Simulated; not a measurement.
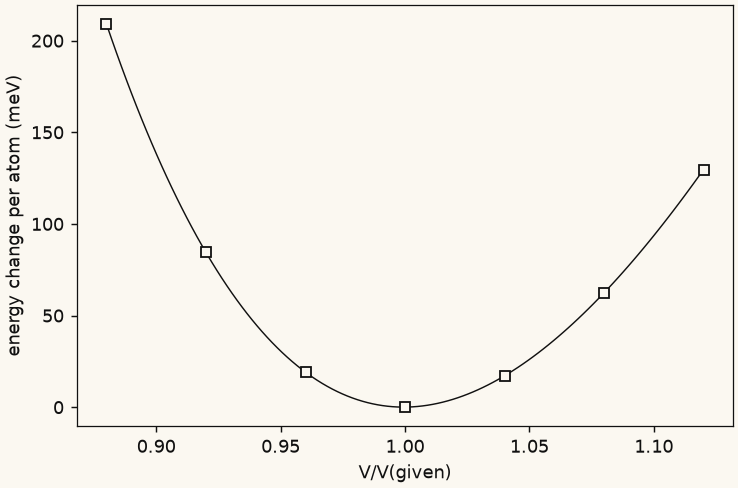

The plot gives the computed energy change per atom against V/V(given).

Calculation: plane-wave DFT, scalar-relativistic PAW made under PBE with cores redone for the functional, no dispersion; the given relaxed cell is scaled uniformly, energy at zero smearing counts from the unscaled cell, pressure at the given Fermi-Dirac smearing is positive in compression. Level: PBE, spin-polarised. The state reached is without moments.

Question: For which of these solids was it computed?
A. Ir, P6_3/mmc (No. 194), 14.5 Å³/atom
B. Rh, Fm-3m (No. 225), 14.1 Å³/atom
C. V, P6_3/mmc (No. 194), 13.8 Å³/atom

Answer: B, Rh: energy change per atom from 0 meV to 209 meV, V0 14.04 Å³/atom, B0 257 GPa. The others give: V, energy change per atom from 0 meV to 134 meV, V0 13.85 Å³/atom, B0 175 GPa; Ir, energy change per atom from 0 meV to 290 meV, V0 14.52 Å³/atom, B0 346 GPa.

Cost: 21 timed runs behind this (PBE equation of state) took 2.5 to 31 s of wall time each (median 18 s), on 2 to 4 threads of Arm Neoverse V1 or Intel Xeon Platinum 8259CL (Skylake/Cascade Lake), where recorded. Some hosts were shared, so the times are rough. The program was a development build.
